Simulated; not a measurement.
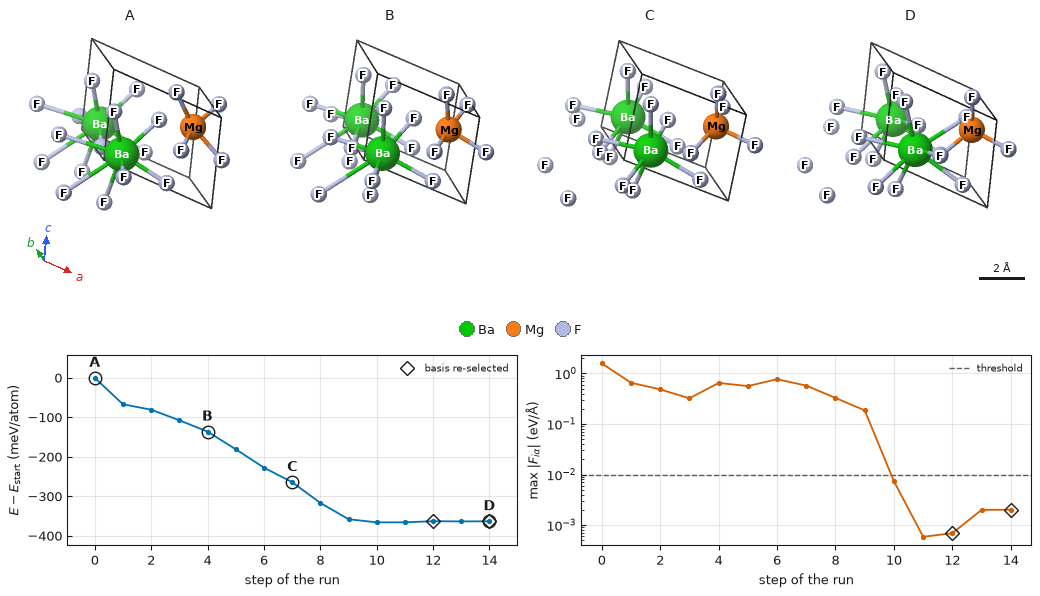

Frames of a relaxation of crystalline BaMgF₄ (built on the WOF4-79 type type), marked on the history of the run. Style: ball-and-stick. Shown: the cell of the calculation, reduced to other axes, slightly off an axis. Lengths and directions refer to the drawn axes.

Case: shaken.

Theory: DFT, PBEsol, plane waves, PAW.

Input file:
```yaml
crystal:
  lattice:
    - [-2.8996936961, 2.852526572, 3.5716748015]
    - [2.8853679889, -2.8061693029, 3.5228048302]
    - [2.9264175132, 2.8328931201, -3.5343417874]
  atoms:
    - { symbol: Ba, position: [0.1442816163, 0.1546046611, 0.0013811751] }
    - { symbol: Mg, position: [0.7637067199, 0.7649482065, 0.0282931201] }
    - { symbol: F, position: [0.5640941076, 0.5739001971, 0.5493755935] }
    - { symbol: F, position: [0.0589941805, 0.5745661172, 0.9830991405] }
    - { symbol: F, position: [0.5611684687, 0.0398704953, -0.0175359196] }
    - { symbol: F, position: [0.022602323, 0.0766464179, 0.4926801394] }
kpoints:
  mp_grid: { grid: [4, 4, 4] }
hamiltonian:
  xc: pbesol
scf:
  occupations: { method: fermi_dirac, width: 0.05 }
relax:
  f_tol: 0.01
  cell: {}
  max_steps: 120
```

Run as
```bash
dft run input.yaml --threads 2 --pin off --max-ram 2211MiB --backend cpu --events-out ev --progress --plain --runs-dir out
```

### What happens along the run?

The largest move relative to the cell is that of F6, 1.40 Å roughly along [−2 −1 −2]. By element the largest moves are F 1.40 Å, Ba 0.84 Å, Mg 0.18 Å. The volume changes by −11.8 %, with a 5.349 → 5.169 Å (−3.4 %), b 5.393 → 5.174 Å (−4.0 %), c 5.413 → 5.181 Å (−4.3 %), α 116.5° → 115.7°, β 97.5° → 97.7°, γ 114.5° → 115.6°. Some distances before and after: Ba1–F6 5.073 → 2.736 Å, Ba1–F3 4.927 → 2.735 Å, Ba1–F3 (another image) 3.129 → 4.766 Å, Ba1–F6 (another image) 3.167 → 4.766 Å. New bonds form: Ba1–F3 (another periodic image) (4.93 → 2.74 Å), Ba1–F6 (another periodic image) (5.07 → 2.74 Å). Bonds break: Ba1–F3 (3.13 → 4.77 Å), Ba1–F6 (3.17 → 4.77 Å). Bond angles that change, for instance: F3–Mg2–F6 158.5° → 106.6°, F4–Mg2–F5 150.7° → 106.6°, F3–Ba1–F4 110.6° → 69.4°. Within 0.06 Å the space group is P1 at the start and I-42m at the end; at a tighter tolerance small leftover displacements or strains of the cell lower it. Over 12 accepted moves (14 points after the start) the energy falls by 363 meV per atom. The largest force component goes from 1.6 to 0.002 eV/Å. The pressure goes from −0.21 to −0.04 GPa. The SCF was repeated twice at an unchanged geometry on a basis and grid sized afresh for the cell, which shifted the energy by 2.9 meV per atom at most. From step 0 to 4: F5 moves most (0.51 Å), volume −4.9 %, energy −136 meV per atom. From step 4 to 7: F atoms move most (0.60 Å), volume +5.2 %, energy −128 meV per atom. From step 7 to 14: F atoms move most (0.44 Å), volume −11.8 %, energy −98.9 meV per atom.

```
step  E − E(0), meV/atom  largest force component, eV/Å  pressure, GPa  volume, Å³/atom                      note
   0                0.00                         1.5794          -0.21           19.534                          
   1              -66.91                         0.6554          -2.33           20.610                          
   2              -80.58                         0.4837          -1.32           20.026                          
   3             -107.42                         0.3217           0.84           18.971                          
   4             -136.12                         0.6490           2.02           18.574                          
   5             -180.74                         0.5626           0.83           18.885                          
   6             -227.26                         0.7678          -1.11           19.276                          
   7             -264.08                         0.5746          -2.92           19.538                          
   8             -316.48                         0.3278          -2.18           18.734                          
   9             -357.81                         0.1860          -0.93           17.703                          
  10             -365.76                         0.0073           0.07           17.362                          
  11             -365.71                         0.0006           0.01           17.385                          
  12             -362.78                         0.0007          -0.42           17.385  same geometry, new basis
  13             -363.43                         0.0020           0.02           17.235                          
  14             -363.02                         0.0020          -0.04           17.235  same geometry, new basis
```

Time and hardware: the PBEsol relaxation behind this (6 atoms in its input) needed 72 s of wall time on 2 threads of Arm Neoverse V2, with a peak memory of 0.41 GiB. The host was shared, and the program was a development build.
